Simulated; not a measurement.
# Run report: I, band-structure calculation

System: I (1 atom in the cell).
Method: DFT, PBE, PAW with the program's default frozen-core files, scalar-relativistic, no spin polarisation.

It belongs to a series of runs on one base structure; here: volume scaled by 1, PAW files.

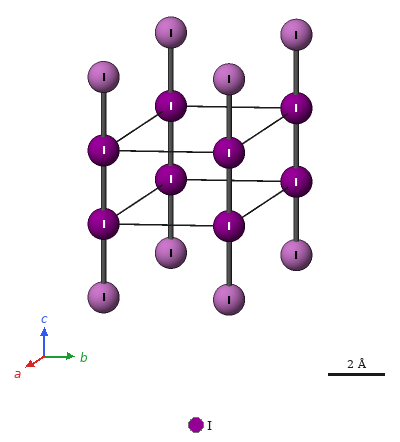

**Figure 1.** The input geometry (ball-and-stick view of the cell of the calculation, seen at an oblique angle; neighbours outside the cell are drawn fainter). An atom can appear more than once, as a periodic image.

### Key numbers

```json
{"quantity": "outcome", "value": "converged"}
{"quantity": "space group (tolerance 0.01 Å)", "value": "P6/mmm (191)"}
{"quantity": "electrons treated", "value": "17"}
{"quantity": "free energy", "value": "−7512.8442 eV"}
{"quantity": "Fermi energy", "value": "2.792 eV"}
{"quantity": "pressure", "value": "0.00 GPa"}
{"quantity": "electronic character", "value": "metal"}
{"quantity": "largest force (length of the vector)", "value": "under 0.001 eV/Å"}
{"quantity": "hardware", "value": "1 thread of Arm Neoverse V1, 112 GiB of memory available, shared host"}
{"quantity": "wall time", "value": "7.9 s"}
{"quantity": "peak memory", "value": "0.36 GiB"}
```

### Remarks

The cell holds an odd number of electrons but the run has no spin polarisation.

### Input file
```yaml
crystal:
  lattice:
    - [4.547481367, 0.0, 0.0]
    - [-2.2737406835, 3.9382343871, 0.0]
    - [0.0, 0.0, 2.9296136578]
  atoms:
    - { symbol: I, position: [0.0, 0.0, 0.0] }
kpoints:
  mp_grid: { grid: [12, 12, 12] }
  band_path:
    path:
      - [0.0, 0.0, 0.0]
      - [0.5, 0.0, 0.0]
      - [0.3333333333, 0.3333333333, 0.0]
      - [0.0, 0.0, 0.0]
      - [0.0, 0.0, 0.5]
      - [0.5, 0.0, 0.5]
      - [0.3333333333, 0.3333333333, 0.5]
      - [0.0, 0.0, 0.5]
      - [0.5, 0.0, 0.5]
    npoints: 8
scf:
  occupations: { method: fermi_dirac, width: 0.08 }
hamiltonian:
  xc: pbe
  pseudopotentials: { kind: paw }
output:
  forces: true
  stress: true
  eigenvalues: true
  populations: true
  dos: { projected: true, de: 0.2, e_range: [-14, 8] }
  write_density: true
  write_potential: true
  elf: true
  volumetric_format: npy
```

Command:
```bash
dft run input.yaml --threads 1 --pin off --max-ram 2048MiB --backend cpu --events-out ev --progress --plain --runs-dir out
```

### Log
```
Engine: dft, aarch64-unknown-linux-gnu
Pseudopotentials: kind: paw
Pseudopotential: I, paw, valence charge 17, recommended cutoff 420 eV (normal), I.paw
Functional definition: PBE
  parameter kappa = 0.804
  parameter beta = 0.06672455060314922
  exchange = pbe_x(kappa = kappa, mu = beta*pi^2/3)
  correlation = pbe_c(beta = beta)
Crystal: 1 atoms, lattice volume = 52.467 Å³
Basis set: ecut = 420 eV, 1023 PW (Γ), exchange–correlation on 64×64×40 points (8 copies of the dense FFT grid, shifted against one another)
Bands: 13, of which v1, the nominal top of the filled ones, is band 9 counted from 1 (8 counted from 0)
Symmetry: 24 space group operations
Space group: P6/mmm (ITA 191), of the structure as read, at distance tolerance 3.7e-5 Å
k-points: 133 of 1728
Non-local potential: I, projectors of the file, l = 0: 2, l = 1: 2, l = 2: 2, l = 3: 2
PAW form: soft (Blöchl's): semilocal exchange-correlation on the pseudo side does not see the compensation charge
PAW one-centre angular grid: I, 590 points (default); XC on 64 Gauss nodes
Initial density: superposition of atomic densities (neutral atoms: chi_scale 0, normalization atom), corrected by the library's trained network
Initial wavefunctions: pseudopotential atomic-orbital guess
Functional: x = pbe(κ = 0.804, μ = 0.2195149727645171), c = pbe(β = 0.06672455060314922)
SCF iter   1: F=—  HF=-7512.844772 eV  |F-HF|=—  |Δ(HF+E_count)|=         —  Δρ=1.58e-3  dr2=2.40e-3  ethr=1.77e-3  ⟨swp⟩=6.2  Hψ=11742  notcnv=0
preconditioner: auto → LDOS  [metal: Δε(μ)=0.012 eV  Ē_g=12.703 eV  σ=0.080 eV  W_gap=0.04  n_scr=8 (ndim 8)  ℏωp=13.6 eV  f_vac=0.248  D(μ)=0.89/eV (n_scr^D=6)  β→1.0]
SCF iter   2: F=—  HF=-7512.844285 eV  |F-HF|=—  |Δ(HF+E_count)|=   4.87e-4  Δρ=8.00e-4  dr2=3.39e-4  ethr=1.41e-5  ⟨swp⟩=2.3  Hψ=4015  notcnv=0  defer=35
SCF iter   3: F=—  HF=-7512.844176 eV  |F-HF|=—  |Δ(HF+E_count)|=   1.09e-4  Δρ=1.08e-4  dr2=5.20e-6  ethr=2.00e-6  ⟨swp⟩=2.0  Hψ=2143  notcnv=0  defer=35
SCF iter   4: F=—  HF=-7512.844177 eV  |F-HF|=—  |Δ(HF+E_count)|=   6.68e-7  Δρ=1.72e-5  dr2=2.03e-7  ethr=3.06e-8  ⟨swp⟩=2.0  Hψ=2189  notcnv=0  defer=35
iter 5 did not close the SCF: its close was put off for the readings that it lacked (scf_convergence_deferred on its scf_iter line)
SCF iter   5: F=-7512.844177 eV  HF=-7512.844177 eV  |F-HF|=7.28e-9  |Δ(HF+E_count)|=   1.06e-8  Δρ=4.13e-6  dr2=7.69e-9  ethr=1.20e-9  ⟨swp⟩=2.8  Hψ=2866  notcnv=0  defer=35
SCF iter   6: F=-7512.844177 eV  HF=-7512.844177 eV  |F-HF|=2.57e-10  |Δ(HF+E_count)|=   3.47e-9  Δρ=1.15e-6  dr2=4.75e-10  ethr=4.52e-11  ⟨swp⟩=7.8  Hψ=11436  notcnv=0
SCF 1 converged in 6 iterations: F = -7512.844177 eV  dr2 = 4.75e-10
  greatest PAW one-centre occupation: 0.999 electrons in one spin orbital (limit 2), on the I atom at site 0 (counted from 0), in its partial waves of l = 2
NSCF: frozen V_eff on 65 k-points
SCF converged after 6 iterations
Free energy (F): -7512.844177 eV
Harris-Foulkes:  -7512.844177 eV  (|F-HF|=2.57e-10)
Internal energy: -7512.826124 eV  (E = F + TS)
E sigma→0 (E₀):  -7512.835151 eV
Entropy (-TS):   -0.018052 eV (-18.052 meV/atom)
Fermi energy:    2.792278 eV
--- Per-component energies (eV) ---
  E_band       = -432.705357
  E_kinetic    = 187.979018
  E_local      = -2309.278755  (includes V_loc(G=0)·N_el)
  E_nonlocal   = -91.851159
  E_hartree    = 1161.051785
  E_xc         = -127.441547
  E_vxc        = -127.660775  (∫ρ·V_xc dr)
  E_paw        = -4814.792240  (= ΣΔE_a)
  E_vpaw       = -413.996251  (= ΣTr[D̂ρ^β])
  E_aug_tail   = -0.000006  (compensation charges beyond the density's cutoff)
  E_ewald      = -1518.493220
  E_smearing   = -0.018052  (= −TS)
  E_closure    = 0.000000  (closes the sum)
  Σ components = -7512.844177   (vs F -7512.844177, Δ=0.00e0)
--- Forces (eV/Å), atoms counted from 1 ---
  atom   1  I     -0.00000000    -0.00000000     0.00000000
  max |Σ_I F_I| component: 4.93e-32 eV/Å
--- Stress (GPa, compression-positive) ---
        0.000416      -0.000000       0.000000
       -0.000000       0.000416       0.000000
        0.000000       0.000000      -0.001158
  P = ⅓ Tr σ = -0.0001 GPa (-0.001 kbar)
--- Band table (eV; the first three rows and the last of 133) ---
  k-point 0: bands = ["-42.1002", "-41.9444", "-41.9444", "-41.6635", "-41.6635", "-10.4267", "1.1113", "1.1113", "6.3549", "7.0674", "10.6267", "10.6267", "13.0331"]
  k-point 1: bands = ["-42.0945", "-41.9459", "-41.9459", "-41.6634", "-41.6634", "-10.3197", "1.2093", "1.2093", "5.3250", "7.1841", "10.7365", "10.7365", "13.3840"]
  k-point 2: bands = ["-42.0787", "-41.9499", "-41.9499", "-41.6631", "-41.6631", "-10.0036", "1.4928", "1.4928", "3.3100", "7.5307", "11.0645", "11.0645", "13.7368"]
  k-point 132: bands = ["-42.0140", "-41.9664", "-41.9664", "-41.6616", "-41.6616", "-7.7907", "-2.3501", "2.2806", "2.2806", "8.7425", "8.7425", "13.5848", "13.5848"]
--- Löwdin populations: 1 site ---
  site symbol       q [e]
     0      I     16.9644
  spilling = 0.002097 (of n_electrons = 17.000000)
```

### File dos.tsv
```
# E-E_F[eV]	g_bin_mean(E)[states/eV]	N(E)
# format = dft-dos/2
# fermi_ev = 2.792278
# fermi_mp_grid = 12 12 12
# fermi_mp_shift = 0 0 0
# tetrahedron_fermi_ev = 2.706883
# g_bin_mean(E): the states in a bin one row spacing wide, centred on E, divided by that spacing. States that the method places at a single energy (under output.dos.method: tetrahedron, those of a tetrahedron whose four corners have one energy) are counted whole in the row whose bin holds that energy (on the edge of two bins, in the lower row). The sum of g_bin_mean over a run of rows, times the row spacing, is the number of states from half a spacing under the first of them to half a spacing over the last (a plain sum, not the trapezoid rule).
-14.000000	0.000000e0	1.000000e1
-13.800000	0.000000e0	1.000000e1
-13.600000	0.000000e0	1.000000e1
-13.400000	0.000000e0	1.000000e1
-13.200000	3.645437e-1	1.000120e1
-13.000000	1.855587e0	1.030644e1
-12.800000	1.028176e0	1.054965e1
-12.600000	7.108069e-1	1.072568e1
-12.400000	6.614426e-1	1.085797e1
-12.200000	6.025284e-1	1.098849e1
-12.000000	5.232916e-1	1.109695e1
-11.800000	5.232932e-1	1.120160e1
-11.600000	5.260657e-1	1.130631e1
-11.400000	5.348938e-1	1.141264e1
-11.200000	5.349012e-1	1.151962e1
-11.000000	6.269048e-1	1.162720e1
-10.800000	1.123916e0	1.181043e1
-10.600000	3.836493e-1	1.199823e1
-10.400000	0.000000e0	1.200000e1
-10.200000	0.000000e0	1.200000e1
-10.000000	0.000000e0	1.200000e1
-9.800000	0.000000e0	1.200000e1
-9.600000	0.000000e0	1.200000e1
-9.400000	0.000000e0	1.200000e1
-9.200000	0.000000e0	1.200000e1
-9.000000	0.000000e0	1.200000e1
-8.800000	0.000000e0	1.200000e1
-8.600000	0.000000e0	1.200000e1
-8.400000	0.000000e0	1.200000e1
-8.200000	0.000000e0	1.200000e1
-8.000000	0.000000e0	1.200000e1
-7.800000	0.000000e0	1.200000e1
-7.600000	0.000000e0	1.200000e1
-7.400000	0.000000e0	1.200000e1
-7.200000	0.000000e0	1.200000e1
-7.000000	0.000000e0	1.200000e1
-6.800000	0.000000e0	1.200000e1
-6.600000	0.000000e0	1.200000e1
-6.400000	0.000000e0	1.200000e1
-6.200000	0.000000e0	1.200000e1
-6.000000	0.000000e0	1.200000e1
-5.800000	0.000000e0	1.200000e1
-5.600000	0.000000e0	1.200000e1
-5.400000	2.083883e-3	1.200000e1
-5.200000	3.198939e-1	1.201397e1
-5.000000	6.151696e-1	1.212591e1
-4.800000	5.986500e-1	1.224895e1
-4.600000	3.291209e-1	1.234863e1
-4.400000	2.435007e-1	1.239733e1
-4.200000	2.435008e-1	1.244603e1
-4.000000	2.435009e-1	1.249473e1
-3.800000	2.435011e-1	1.254343e1
-3.600000	2.435012e-1	1.259213e1
-3.400000	2.382722e-1	1.264083e1
-3.200000	2.329387e-1	1.268717e1
-3.000000	4.240852e-1	1.273534e1
-2.800000	1.161891e0	1.289763e1
-2.600000	1.168804e0	1.314499e1
-2.400000	1.217072e0	1.338027e1
-2.200000	1.430083e0	1.364000e1
-2.000000	1.737821e0	1.395403e1
-1.800000	1.696347e0	1.430867e1
-1.600000	1.770338e0	1.463984e1
-1.400000	2.221285e0	1.513595e1
-1.200000	1.145577e0	1.538718e1
-1.000000	1.417259e0	1.563603e1
-0.800000	1.831383e0	1.597063e1
-0.600000	1.479938e0	1.631441e1
-0.400000	1.322457e0	1.658405e1
-0.200000	1.324991e0	1.684540e1
0.000000	1.075357e0	1.710573e1
0.200000	3.870571e-1	1.724941e1
0.400000	1.870683e-1	1.729178e1
0.600000	1.749767e-1	1.732864e1
0.800000	1.666997e-1	1.736215e1
1.000000	1.666999e-1	1.739549e1
1.200000	1.667000e-1	1.742883e1
1.400000	1.667002e-1	1.746217e1
1.600000	1.667004e-1	1.749551e1
1.800000	1.667006e-1	1.752886e1
2.000000	1.667009e-1	1.756220e1
2.200000	1.667011e-1	1.759554e1
2.400000	1.667013e-1	1.762888e1
2.600000	2.259843e-1	1.766341e1
2.800000	3.290598e-1	1.772365e1
3.000000	3.290625e-1	1.778946e1
3.200000	3.290653e-1	1.785527e1
3.400000	3.290681e-1	1.792109e1
3.600000	2.300310e-1	1.798606e1
3.800000	0.000000e0	1.800000e1
4.000000	0.000000e0	1.800000e1
4.200000	3.750963e-5	1.800000e1
4.400000	2.530021e-2	1.800095e1
4.600000	6.553960e-2	1.801108e1
4.800000	9.660918e-2	1.802702e1
5.000000	1.247781e-1	1.804925e1
5.200000	1.612435e-1	1.807753e1
5.400000	3.812094e-1	1.811875e1
5.600000	9.012463e-1	1.825390e1
5.800000	1.084772e0	1.845752e1
6.000000	1.079853e0	1.867790e1
6.200000	1.032582e0	1.888706e1
6.400000	1.070962e0	1.909507e1
6.600000	1.232223e0	1.932179e1
6.800000	1.467608e0	1.959188e1
7.000000	1.270500e0	1.987511e1
7.200000	1.195656e0	2.011579e1
7.400000	1.334967e0	2.036624e1
7.600000	1.512189e0	2.065317e1
7.800000	1.717693e0	2.097853e1
8.000000	1.518235e0	2.131144e1
```

### File populations.tsv
```
# site	symbol	l	j	q
# orbitals = lowdin
# n_electrons = 17.000000
# spilling = 0.002097
0	I	0_5S	-	1.974158
0	I	1_5P	-	4.990374
0	I	2_4D	-	9.999822
```

### File rho_z.tsv
```
# z_ang	rho[e/angstrom^3]
# format = dft-planar-average/11
# lattice	4.547481367	0.000000000	0.000000000
# lattice	-2.273740684	3.938234387	0.000000000
# lattice	0.000000000	0.000000000	2.929613658
# sites	1
# site	53	0.000000000	0.000000000	0.000000000
0.000000	9.228369e-1
0.146481	8.513785e-1
0.292961	6.650382e-1
0.439442	4.400477e-1
0.585923	2.655616e-1
0.732403	1.742298e-1
0.878884	1.273321e-1
1.025365	9.419593e-2
1.171845	7.249980e-2
1.318326	6.022673e-2
1.464807	5.645689e-2
1.611288	6.022673e-2
1.757768	7.249980e-2
1.904249	9.419593e-2
2.050730	1.273321e-1
2.197210	1.742298e-1
2.343691	2.655616e-1
2.490172	4.400477e-1
2.636652	6.650382e-1
2.783133	8.513785e-1
```

### File v_z.tsv
```
# z_ang	v_es[eV]	v_tot[eV]
# format = dft-planar-average/11
# xc	pbe
# density_cutoff_ev	1680
# datasets	I=:simpson_from_first_knot:soft
# lattice	4.547481367	0.000000000	0.000000000
# lattice	-2.273740684	3.938234387	0.000000000
# lattice	0.000000000	0.000000000	2.929613658
# sites	1
# site	53	0.000000000	0.000000000	0.000000000
0.000000	3.916319e0	-5.133146e0
0.146481	3.790920e0	-5.185760e0
0.292961	3.523726e0	-5.218902e0
0.439442	3.362563e0	-4.985933e0
0.585923	3.538402e0	-4.270899e0
0.732403	4.155093e0	-3.036420e0
0.878884	5.116265e0	-1.447098e0
1.025365	6.111847e0	1.417003e-1
1.171845	6.815429e0	1.359725e0
1.318326	7.173642e0	2.030487e0
1.464807	7.284683e0	2.216158e0
1.611288	7.173642e0	2.030487e0
1.757768	6.815429e0	1.359725e0
1.904249	6.111847e0	1.417003e-1
2.050730	5.116265e0	-1.447098e0
2.197210	4.155093e0	-3.036420e0
2.343691	3.538402e0	-4.270899e0
2.490172	3.362563e0	-4.985933e0
2.636652	3.523726e0	-5.218902e0
2.783133	3.790920e0	-5.185760e0
```

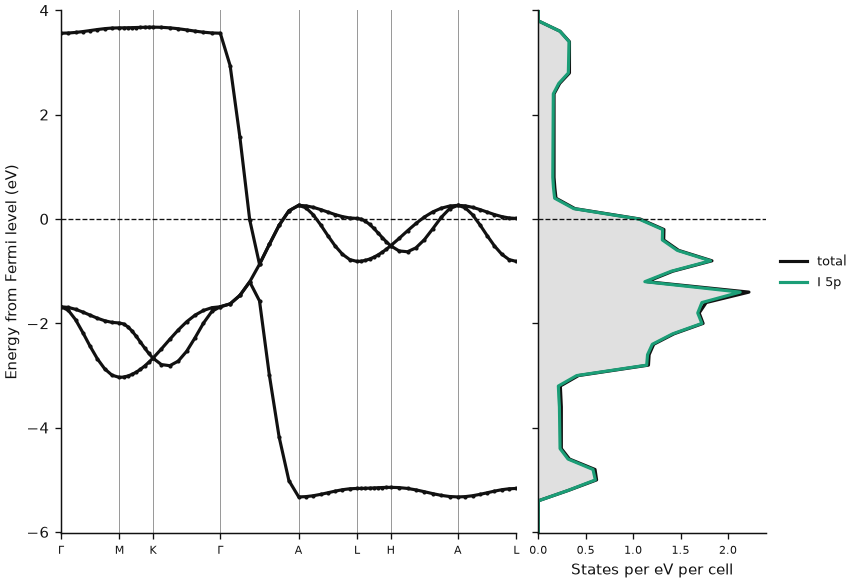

**Figure 2.** Band structure along Γ–M–K–Γ–A–L–H–A–L and density of states (projected on Löwdin-orthogonalised atomic shells), with energies from the Fermi level. Bands cross the Fermi level: a metal at this level of theory.

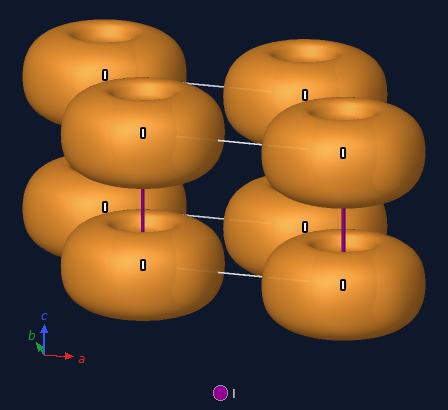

**Figure 3.** Isosurface of the ELF at 0.6 (orange), seen slightly off an axis. Only the valence region is drawn (cores and ρ < 0.01 e/Å³ removed). Sticks mark near contacts. The outline is the cell set on symmetry axes. Profiles from the grid: I–I (2.93 Å): the ELF is about 0.45 at the midpoint. The fields are those of the smooth PAW valence density.

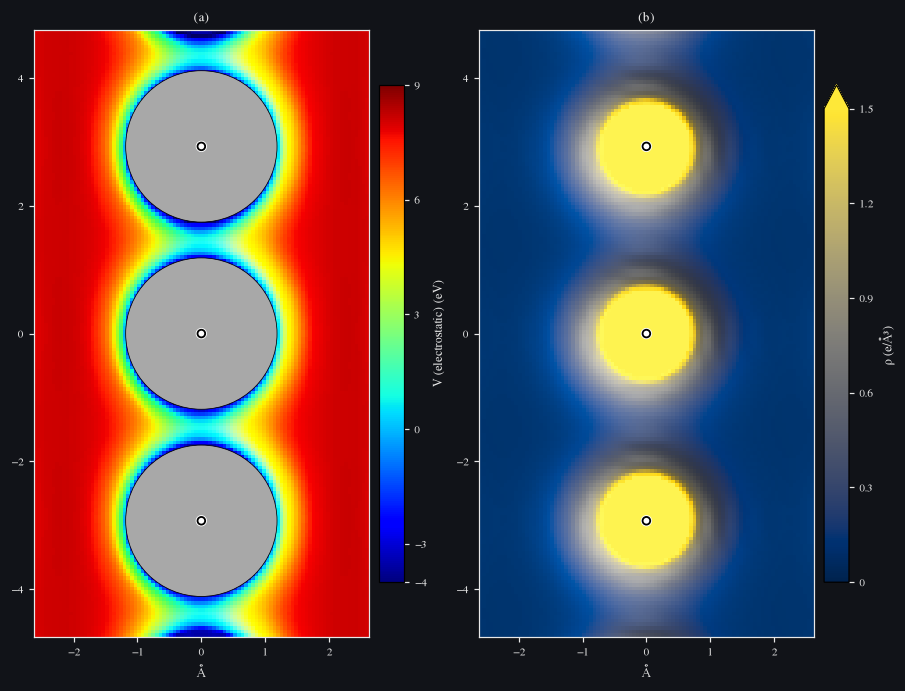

**Figure 4.** (a) electrostatic potential energy of an electron; (b) valence charge density (pseudo) on the (100) plane of the conventional cell. Circles mark the nuclei in the plane (I). Grey discs, where drawn, cover atomic cores. The section cuts through I sites. I–I (2.93 Å): the density is about 0.33 e/Å³ at the midpoint. Away from the nuclei the density in this plane falls to 0.009 e/Å³ at its lowest. Outside the cores the potential energy rises away from the atoms and is highest about 2.3 Å from the nearest atoms; outside the discs it spans about 12 eV, and its zero is arbitrary.

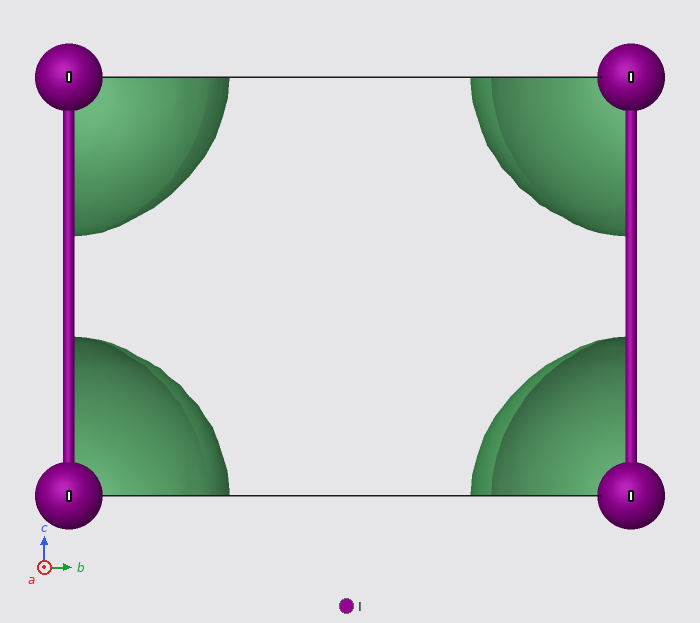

**Figure 5.** Isosurface of the valence pseudo-density at 0.5 e/Å³ (green), seen along the a axis. Sticks mark near contacts. The outline is the cell set on symmetry axes. At this value the density breaks into separate islands; it holds about 75 % of the electrons treated as valence. It is pinched off along the I–I (2.93 Å) contacts. On the grid the lowest density along these lines, outside the cores, is 0.33 e/Å³ (I–I, 2.93 Å).
